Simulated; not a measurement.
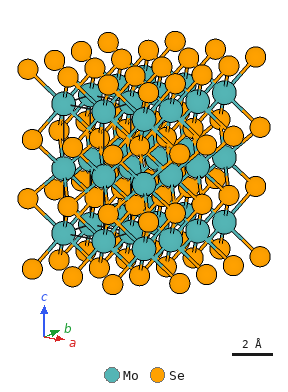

Starting structure of a crystal of MoSe (built on the nickel arsenide type). The picture is a ball-and-stick view of the cell of the calculation, repeated 2 × 3 × 1 with one cell outlined, seen slightly off an axis.

The calculation used an electronic-structure code, DFT PBEsol, scalar-relativistic, plane waves, PAW.

The input:
```yaml
crystal:
  lattice:
    - [3.3904979266, 0.0, 0.0]
    - [-1.6952489633, 2.9362573359, 0.0]
    - [0.0, 0.0, 6.5745001832]
  atoms:
    - { symbol: Mo, position: [0.0, 0.0, 0.0] }
    - { symbol: Mo, position: [0.0, 0.0, 0.5] }
    - { symbol: Se, position: [0.3333333333, 0.6666666667, 0.25] }
    - { symbol: Se, position: [0.6666666667, 0.3333333333, 0.75] }
basis:
  ecutwfc: 420
kpoints:
  mp_grid: { grid: [12, 12, 6] }
hamiltonian:
  xc: pbesol
scf:
  occupations: { method: gaussian, width: 0.1 }
output:
  forces: true
  stress: true
  eigenvalues: true
relax:
  adjacent_minimum: "off"
  f_tol: 0.01
  max_steps: 80
  cell: { stress_tol: 0.05 }
```

Launched with:
```bash
dft run input.yaml --threads 1 --pin off --max-ram 2560MiB --backend cpu --events-out ev --progress --plain --runs-dir out
```

**Where does the relaxation end?**

The energy falls by 19.5 meV per atom in 5 accepted moves (7 points after the start). All forces vanish by symmetry, so only the cell relaxes. Pressure: 0.29 GPa at the start and 0.01 GPa at the end. The line search rejected the trial step at point 3 of the run, counted from 0. The SCF was repeated once at an unchanged geometry on a basis and grid sized afresh for the cell, which shifted the energy by less than 0.05 meV per atom at most. The atoms keep their places relative to the cell (all moves are under 0.005 Å). Cell: a = b 3.390 → 3.228 Å (−4.8 %), c 6.574 → 7.114 Å (+8.2 %). Volume −1.9 %. Among the contacts that change: Mo1–Se3 2.556 → 2.576 Å. Bond angles that change, for instance: Mo1–Se3–Mo2 80.0° → 87.3°, Se3–Mo1–Se3 83.1° → 77.6°, Se3–Mo1–Se4 96.9° → 102.4°. The space group stays P6_3/mmc (No. 194).

Step by step:

```tsv
step	E − E(0), meV/atom	pressure, GPa	volume, Å³/atom	note
0	0.00	0.29	16.363	
1	-8.62	0.53	16.221	
2	-19.15	-0.83	16.144	
3	-15.70	2.34	15.785	rejected
4	-19.49	0.09	16.050	
5	-19.50	-0.08	16.057	
6	-19.50	0.00	16.053	
7	-19.51	0.01	16.053	same geometry, new basis
```

The structure at the end:

```
CELL_PARAMETERS angstrom
3.22849 0.00000 0.00000
-1.61424 2.79595 0.00000
0.00000 0.00000 7.11373
ATOMIC_POSITIONS crystal
Mo 0.00000 0.00000 0.00000
Mo 0.00000 0.00000 0.50000
Se 0.33333 0.66667 0.25000
Se 0.66667 0.33333 0.75000
```

The end point in the same view:

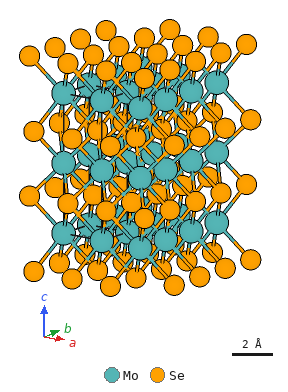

A run of the PBEsol cell relaxation behind this (4 atoms in its input) took 2.4 min of wall time on one thread of AMD EPYC (Zen 3), with a peak memory of 0.47 GiB. The host was shared, so the time is rough. The program was a development build.
